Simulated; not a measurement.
**Geometry relaxation of F (part 2 of 3)**

Continued. System: F (P6₃/mmc, 2 atoms in the cell). Method: DFT, LDA, PAW with the program's default frozen-core files, scalar-relativistic, no spin polarisation; cutoff 420 eV, 22×22×12 k-mesh, Fermi–Dirac smearing of 0.05 eV. The structure was built on a prototype by a generator; it need not be a known phase. Its volume is 0.43 times that of the source entry. It belongs to a series of runs on one base structure; here: hcp relaxed under pressure, PAW files.

Geometry of the input (Å; fractional positions):
```
1.7240  0.0000  0.0000
-0.8620  1.4931  0.0000
0.0000  0.0000  2.7930
F  0.3333  0.6667  0.2500
F  0.6667  0.3333  0.7500
```

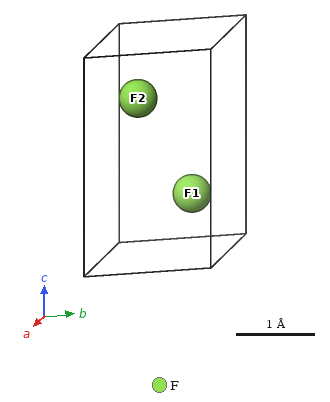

Figure 1. The geometry at step 10 of the log (ball-and-stick view of the cell of the calculation, seen slightly off an axis; atoms are numbered from 1 in the order of the input).

## What the program printed, continued
```
SCF iter   1: F=—  HF=-1570.536139 eV  |F-HF|=—  |Δ(HF+E_count)|=         —  Δρ=9.18e-3  dr2=1.24e-3  ethr=9.32e-6  ⟨swp⟩=2.3  Hψ=27180  notcnv=0
preconditioner: auto → none  [metal: Δε(μ)=0.006 eV  Ē_g=35.907 eV  σ=0.050 eV  W_gap=0.03  n_scr=2 (ndim 8)  ℏωp=51.8 eV  f_vac=0.000  D(μ)=1.31/eV (n_scr^D=22)]
SCF iter   2: F=—  HF=-1570.535618 eV  |F-HF|=—  |Δ(HF+E_count)|=   5.21e-4  Δρ=2.72e-3  dr2=9.33e-5  ethr=8.85e-6  ⟨swp⟩=1.9  Hψ=6360  notcnv=0
SCF iter   3: F=—  HF=-1570.535578 eV  |F-HF|=—  |Δ(HF+E_count)|=   4.02e-5  Δρ=1.92e-4  dr2=3.11e-7  ethr=6.66e-7  ⟨swp⟩=2.0  Hψ=6407  notcnv=0
iter 4 did not close the SCF: its close was put off for the readings that it lacked (scf_convergence_deferred on its scf_iter line)
SCF iter   4: F=-1570.535577 eV  HF=-1570.535577 eV  |F-HF|=1.95e-9  |Δ(HF+E_count)|=   5.73e-8  Δρ=3.85e-5  dr2=1.63e-8  ethr=2.22e-9  ⟨swp⟩=1.5  Hψ=4341  notcnv=0
iter 5 did not close the SCF: its close was put off for the readings that it lacked (scf_convergence_deferred on its scf_iter line)
SCF iter   5: F=-1570.535577 eV  HF=-1570.535577 eV  |F-HF|=4.55e-12  |Δ(HF+E_count)|=   1.85e-9  Δρ=7.89e-7  dr2=1.03e-11  ethr=1.17e-10  ⟨swp⟩=1.4  Hψ=4274  notcnv=0
SCF iter   6: F=-1570.535577 eV  HF=-1570.535577 eV  |F-HF|=2.27e-13  |Δ(HF+E_count)|=  7.50e-12  Δρ=1.26e-7  dr2=1.82e-13  ethr=1.00e-12  ⟨swp⟩=1.3  Hψ=12123  notcnv=0
SCF 7 converged in 6 iterations: F = -1570.535577 eV  dr2 = 1.82e-13
relax step   7: F+E_penalty+E_count = -1570.53557749 eV  Δ(F+E_penalty+E_count) = +2.114e-1 eV  max|allowed force component| = 2.498e-16 eV/Å  Δτ_max = 0.0000 Å  P = +669.479 GPa  Ω = 7.204 Å³  energy of the carried Pulay correction = -2.176e-4 eV  (6 SCF iters, dr2 threshold 2.00e-7 eV, accepted)
Crystal: 2 atoms, lattice volume = 7.202 Å³
iter 1 solved again at ethr=5.24e-8 eV; its pass at ethr=3.10e-3 eV (dr2=7.34e-6 eV) is discarded
SCF iter   1: F=—  HF=-1570.528843 eV  |F-HF|=—  |Δ(HF+E_count)|=         —  Δρ=7.39e-4  dr2=6.70e-6  ethr=5.24e-8  ⟨swp⟩=2.2  Hψ=25946  notcnv=0
preconditioner: auto → none  [metal: Δε(μ)=0.006 eV  Ē_g=35.903 eV  σ=0.050 eV  W_gap=0.03  n_scr=2 (ndim 8)  ℏωp=51.8 eV  f_vac=0.000  D(μ)=1.32/eV (n_scr^D=22)]
SCF iter   2: F=—  HF=-1570.528840 eV  |F-HF|=—  |Δ(HF+E_count)|=   2.68e-6  Δρ=2.29e-4  dr2=5.80e-7  ethr=4.79e-8  ⟨swp⟩=1.0  Hψ=4004  notcnv=0
iter 3 did not close the SCF: its close was put off for the readings that it lacked (scf_convergence_deferred on its scf_iter line)
SCF iter   3: F=-1570.528840 eV  HF=-1570.528840 eV  |F-HF|=2.46e-10  |Δ(HF+E_count)|=   2.47e-7  Δρ=1.36e-5  dr2=1.81e-9  ethr=4.14e-9  ⟨swp⟩=1.4  Hψ=4490  notcnv=0
iter 4 did not close the SCF: its close was put off for the readings that it lacked (scf_convergence_deferred on its scf_iter line)
SCF iter   4: F=-1570.528840 eV  HF=-1570.528840 eV  |F-HF|=4.27e-11  |Δ(HF+E_count)|=  1.11e-10  Δρ=4.41e-6  dr2=1.50e-10  ethr=1.29e-11  ⟨swp⟩=2.2  Hψ=5929  notcnv=0
iter 5 did not close the SCF: its close was put off for the readings that it lacked (scf_convergence_deferred on its scf_iter line)
SCF iter   5: F=-1570.528840 eV  HF=-1570.528840 eV  |F-HF|=1.82e-12  |Δ(HF+E_count)|=  4.98e-11  Δρ=2.96e-7  dr2=1.97e-12  ethr=1.07e-12  ⟨swp⟩=1.2  Hψ=4211  notcnv=0
SCF iter   6: F=-1570.528840 eV  HF=-1570.528840 eV  |F-HF|=2.27e-13  |Δ(HF+E_count)|=  9.09e-13  Δρ=2.60e-8  dr2=1.33e-14  ethr=1.00e-12  ⟨swp⟩=1.0  Hψ=9465  notcnv=0
SCF 8 converged in 6 iterations: F = -1570.528840 eV  dr2 = 1.33e-14
relax step   8: F+E_penalty+E_count = -1570.52883974 eV  Δ(F+E_penalty+E_count) = +6.738e-3 eV  max|allowed force component| = 7.401e-17 eV/Å  Δτ_max = 0.0000 Å  P = +669.999 GPa  Ω = 7.202 Å³  energy of the carried Pulay correction = -1.838e-4 eV  (6 SCF iters, dr2 threshold 2.00e-7 eV, accepted)
Initial wavefunctions: pseudopotential atomic-orbital guess (no wavefunctions were taken with the density)
iter 1 solved again at ethr=1.83e-7 eV; its pass at ethr=3.10e-3 eV (dr2=2.56e-5 eV) is discarded
SCF iter   1: F=—  HF=-1570.533708 eV  |F-HF|=—  |Δ(HF+E_count)|=         —  Δρ=1.15e-3  dr2=1.30e-5  ethr=1.83e-7  ⟨swp⟩=2.1  Hψ=30147  notcnv=0
preconditioner: auto → none  [metal: Δε(μ)=0.006 eV  Ē_g=35.902 eV  σ=0.050 eV  W_gap=0.03  n_scr=2 (ndim 8)  ℏωp=51.8 eV  f_vac=0.000  D(μ)=1.32/eV (n_scr^D=22)]
SCF iter   2: F=—  HF=-1570.533712 eV  |F-HF|=—  |Δ(HF+E_count)|=   4.00e-6  Δρ=4.90e-4  dr2=1.83e-6  ethr=9.26e-8  ⟨swp⟩=1.1  Hψ=4263  notcnv=0
SCF iter   3: F=—  HF=-1570.533713 eV  |F-HF|=—  |Δ(HF+E_count)|=   1.23e-6  Δρ=7.77e-5  dr2=3.31e-8  ethr=1.31e-8  ⟨swp⟩=1.0  Hψ=4007  notcnv=0
SCF iter   4: F=—  HF=-1570.533713 eV  |F-HF|=—  |Δ(HF+E_count)|=   6.44e-8  Δρ=6.53e-6  dr2=9.17e-10  ethr=2.37e-10  ⟨swp⟩=2.5  Hψ=6694  notcnv=0
iter 5 did not close the SCF: its close was put off for the readings that it lacked (scf_convergence_deferred on its scf_iter line)
SCF iter   5: F=-1570.533713 eV  HF=-1570.533713 eV  |F-HF|=4.55e-12  |Δ(HF+E_count)|=  3.68e-10  Δρ=7.68e-7  dr2=7.29e-12  ethr=6.55e-12  ⟨swp⟩=2.2  Hψ=6220  notcnv=0
SCF iter   6: F=-1570.533713 eV  HF=-1570.533713 eV  |F-HF|=4.55e-13  |Δ(HF+E_count)|=  2.05e-12  Δρ=1.32e-7  dr2=4.37e-13  ethr=1.00e-12  ⟨swp⟩=2.4  Hψ=12126  notcnv=0
SCF 9 converged in 6 iterations: F = -1570.533713 eV  dr2 = 4.37e-13
relax step   9: F+E_penalty+E_count = -1570.53371301 eV  Δ(F+E_penalty+E_count) = -4.873e-3 eV  max|allowed force component| = 8.327e-17 eV/Å  Δτ_max = 0.0000 Å  P = +671.258 GPa  Ω = 7.202 Å³  stress off target by 5.03e0 GPa  SCF on the basis re-selected at this cell (its energy is not comparable with the rows above)  (6 SCF iters)
basis re-selected at this cell: Δ(F+E_penalty+E_count) = -4.873e-3 eV, ΔP = +1.258 GPa vs the last step (what re-selecting the basis moved, of the pressure what is left beyond the Pulay correction that the steps carried, after the strain that the cell walked since its last selection, with what the two solves' SCF thresholds leave and, on support functions, any second-order correction that the steps lacked; it is no measure of the basis error at this ecutwfc). This SCF's stress stands 5.03e0 GPa from its target on what of the cell is left free (relax.cell.stress_tol is 3.35e-1 GPa) and its largest allowed force component is 8.33e-17 eV/Å (relax.f_tol is 5.00e-3 eV/Å): not within both, so this SCF does not close the relaxation
Crystal: 2 atoms, lattice volume = 7.210 Å³
iter 1 solved again at ethr=3.70e-6 eV; its pass at ethr=3.10e-3 eV (dr2=5.18e-4 eV) is discarded
SCF iter   1: F=—  HF=-1570.567325 eV  |F-HF|=—  |Δ(HF+E_count)|=         —  Δρ=6.39e-3  dr2=4.72e-4  ethr=3.70e-6  ⟨swp⟩=2.2  Hψ=27484  notcnv=0
preconditioner: auto → none  [metal: Δε(μ)=0.004 eV  Ē_g=35.850 eV  σ=0.050 eV  W_gap=0.02  n_scr=2 (ndim 8)  ℏωp=51.7 eV  f_vac=0.000  D(μ)=1.33/eV (n_scr^D=22)]
SCF iter   2: F=—  HF=-1570.567142 eV  |F-HF|=—  |Δ(HF+E_count)|=   1.84e-4  Δρ=2.05e-3  dr2=4.41e-5  ethr=3.37e-6  ⟨swp⟩=1.0  Hψ=4004  notcnv=0
SCF iter   3: F=—  HF=-1570.567124 eV  |F-HF|=—  |Δ(HF+E_count)|=   1.81e-5  Δρ=1.03e-4  dr2=7.10e-8  ethr=3.15e-7  ⟨swp⟩=1.4  Hψ=4581  notcnv=0
iter 4 did not close the SCF: its close was put off for the readings that it lacked (scf_convergence_deferred on its scf_iter line)
SCF iter   4: F=-1570.567124 eV  HF=-1570.567124 eV  |F-HF|=2.00e-9  |Δ(HF+E_count)|=   5.12e-8  Δρ=1.14e-5  dr2=2.59e-9  ethr=5.07e-10  ⟨swp⟩=2.2  Hψ=5884  notcnv=0
iter 5 did not close the SCF: its close was put off for the readings that it lacked (scf_convergence_deferred on its scf_iter line)
SCF iter   5: F=-1570.567124 eV  HF=-1570.567124 eV  |F-HF|=2.27e-12  |Δ(HF+E_count)|=   1.16e-9  Δρ=5.90e-7  dr2=3.05e-12  ethr=1.85e-11  ⟨swp⟩=2.1  Hψ=6247  notcnv=0
SCF iter   6: F=-1570.567124 eV  HF=-1570.567124 eV  |F-HF|=2.27e-13  |Δ(HF+E_count)|=  2.73e-12  Δρ=9.19e-8  dr2=1.02e-13  ethr=1.00e-12  ⟨swp⟩=1.0  Hψ=9675  notcnv=0
SCF 10 converged in 6 iterations: F = -1570.567124 eV  dr2 = 1.02e-13
relax step  10: F+E_penalty+E_count = -1570.56712359 eV  Δ(F+E_penalty+E_count) = -3.341e-2 eV  max|allowed force component| = 2.683e-16 eV/Å  Δτ_max = 0.0000 Å  P = +668.932 GPa  Ω = 7.210 Å³  energy of the carried Pulay correction = -2.969e-4 eV  (6 SCF iters, dr2 threshold 2.00e-7 eV, accepted)
Crystal: 2 atoms, lattice volume = 7.206 Å³
iter 1 solved again at ethr=1.09e-8 eV; its pass at ethr=3.10e-3 eV (dr2=1.53e-6 eV) is discarded
SCF iter   1: F=—  HF=-1570.552993 eV  |F-HF|=—  |Δ(HF+E_count)|=         —  Δρ=2.36e-4  dr2=1.57e-6  ethr=1.09e-8  ⟨swp⟩=1.9  Hψ=24932  notcnv=0
preconditioner: auto → none  [metal: Δε(μ)=0.001 eV  Ē_g=35.878 eV  σ=0.050 eV  W_gap=0.01  n_scr=2 (ndim 8)  ℏωp=51.8 eV  f_vac=0.000  D(μ)=1.33/eV (n_scr^D=22)]
iter 2 did not close the SCF: its close was put off for the readings that it lacked (scf_convergence_deferred on its scf_iter line)
SCF iter   2: F=-1570.552992 eV  HF=-1570.552992 eV  |F-HF|=4.65e-8  |Δ(HF+E_count)|=   7.38e-7  Δρ=4.83e-5  dr2=7.02e-8  ethr=1.09e-8  ⟨swp⟩=2.2  Hψ=6001  notcnv=0
iter 3 did not close the SCF: its close was put off for the readings that it lacked (scf_convergence_deferred on its scf_iter line)
SCF iter   3: F=-1570.552992 eV  HF=-1570.552992 eV  |F-HF|=2.69e-10  |Δ(HF+E_count)|=   2.68e-8  Δρ=9.68e-6  dr2=1.22e-9  ethr=5.01e-10  ⟨swp⟩=2.1  Hψ=6280  notcnv=0
iter 4 did not close the SCF: its close was put off for the readings that it lacked (scf_convergence_deferred on its scf_iter line)
SCF iter   4: F=-1570.552992 eV  HF=-1570.552992 eV  |F-HF|=2.05e-12  |Δ(HF+E_count)|=  2.40e-10  Δρ=3.41e-7  dr2=2.56e-12  ethr=8.71e-12  ⟨swp⟩=1.1  Hψ=4072  notcnv=0
iter 5 did not close the SCF: its close was put off for the readings that it lacked (scf_convergence_deferred on its scf_iter line)
SCF iter   5: F=-1570.552992 eV  HF=-1570.552992 eV  |F-HF|=0.00e0  |Δ(HF+E_count)|=  1.14e-12  Δρ=5.16e-8  dr2=4.13e-14  ethr=1.00e-12  ⟨swp⟩=1.1  Hψ=4034  notcnv=0
SCF iter   6: F=-1570.552992 eV  HF=-1570.552992 eV  |F-HF|=4.55e-13  |Δ(HF+E_count)|=  4.55e-13  Δρ=6.84e-9  dr2=1.15e-15  ethr=1.00e-12  ⟨swp⟩=1.0  Hψ=9464  notcnv=0
SCF 11 converged in 6 iterations: F = -1570.552992 eV  dr2 = 1.15e-15
relax step  11: F+E_penalty+E_count = -1570.55299212 eV  Δ(F+E_penalty+E_count) = +1.413e-2 eV  max|allowed force component| = 8.789e-17 eV/Å  Δτ_max = 0.0000 Å  P = +670.013 GPa  Ω = 7.206 Å³  energy of the carried Pulay correction = -2.240e-4 eV  (6 SCF iters, dr2 threshold 2.00e-7 eV, accepted)
iter 1 solved again at ethr=5.49e-8 eV; its pass at ethr=3.10e-3 eV (dr2=7.69e-6 eV) is discarded
SCF iter   1: F=—  HF=-1570.553266 eV  |F-HF|=—  |Δ(HF+E_count)|=         —  Δρ=1.19e-4  dr2=1.37e-7  ethr=5.49e-8  ⟨swp⟩=2.2  Hψ=30446  notcnv=0
preconditioner: auto → none  [metal: Δε(μ)=0.001 eV  Ē_g=35.877 eV  σ=0.050 eV  W_gap=0.01  n_scr=2 (ndim 8)  ℏωp=51.8 eV  f_vac=0.000  D(μ)=1.33/eV (n_scr^D=22)]
SCF iter   2: F=—  HF=-1570.553266 eV  |F-HF|=—  |Δ(HF+E_count)|=   3.36e-7  Δρ=5.09e-5  dr2=1.98e-8  ethr=9.78e-10  ⟨swp⟩=1.8  Hψ=4722  notcnv=0
iter 3 did not close the SCF: its close was put off for the readings that it lacked (scf_convergence_deferred on its scf_iter line)
SCF iter   3: F=-1570.553266 eV  HF=-1570.553266 eV  |F-HF|=6.01e-10  |Δ(HF+E_count)|=   2.48e-8  Δρ=6.96e-6  dr2=2.56e-10  ethr=1.41e-10  ⟨swp⟩=1.3  Hψ=4303  notcnv=0
iter 4 did not close the SCF: its close was put off for the readings that it lacked (scf_convergence_deferred on its scf_iter line)
SCF iter   4: F=-1570.553266 eV  HF=-1570.553266 eV  |F-HF|=1.59e-12  |Δ(HF+E_count)|=  5.96e-10  Δρ=2.90e-7  dr2=1.67e-12  ethr=1.83e-12  ⟨swp⟩=2.4  Hψ=6493  notcnv=0
iter 5 did not close the SCF: its close was put off for the readings that it lacked (scf_convergence_deferred on its scf_iter line)
SCF iter   5: F=-1570.553266 eV  HF=-1570.553266 eV  |F-HF|=0.00e0  |Δ(HF+E_count)|=  2.27e-13  Δρ=5.20e-8  dr2=3.18e-14  ethr=1.00e-12  ⟨swp⟩=1.0  Hψ=4004  notcnv=0
iter 6 did not close the SCF: its close was put off for the readings that it lacked (scf_convergence_deferred on its scf_iter line)
SCF iter   6: F=-1570.553266 eV  HF=-1570.553266 eV  |F-HF|=2.27e-13  |Δ(HF+E_count)|=  4.55e-13  Δρ=5.62e-9  dr2=5.25e-16  ethr=1.00e-12  ⟨swp⟩=1.0  Hψ=4004  notcnv=0
SCF iter   7: F=-1570.553266 eV  HF=-1570.553266 eV  |F-HF|=2.27e-13  |Δ(HF+E_count)|=  2.27e-13  Δρ=1.35e-9  dr2=4.79e-17  ethr=1.00e-12  ⟨swp⟩=1.1  Hψ=9566  notcnv=0
SCF 12 converged in 7 iterations: F = -1570.553266 eV  dr2 = 4.79e-17
relax step  12: F+E_penalty+E_count = -1570.55326616 eV  Δ(F+E_penalty+E_count) = -2.740e-4 eV  max|allowed force component| = 1.573e-16 eV/Å  Δτ_max = 0.0000 Å  P = +670.086 GPa  Ω = 7.206 Å³  stress off target by 4.55e-1 GPa  SCF on the basis re-selected at this cell (its energy is not comparable with the rows above)  (7 SCF iters)
basis re-selected at this cell: Δ(F+E_penalty+E_count) = -2.740e-4 eV, ΔP = +0.073 GPa vs the last step (what re-selecting the basis moved, of the pressure what is left beyond the Pulay correction that the steps carried, after the strain that the cell walked since its last selection, with what the two solves' SCF thresholds leave and, on support functions, any second-order correction that the steps lacked; it is no measure of the basis error at this ecutwfc). This SCF's stress stands 4.55e-1 GPa from its target on what of the cell is left free (relax.cell.stress_tol is 3.35e-1 GPa) and its largest allowed force component is 1.57e-16 eV/Å (relax.f_tol is 5.00e-3 eV/Å): not within both, so this SCF does not close the relaxation
Crystal: 2 atoms, lattice volume = 7.207 Å³
iter 1 solved again at ethr=3.44e-8 eV; its pass at ethr=3.10e-3 eV (dr2=4.82e-6 eV) is discarded
```

Cost: the run behind this (2 atoms in its input) took 28 s on one thread of Arm Neoverse V2, with a peak memory of 0.27 GiB. Command: `dft run input.yaml --threads 1 --pin off --max-ram 3584MiB --backend cpu --events-out ev --progress --plain --runs-dir out`. The host was shared, and the program was a development build.
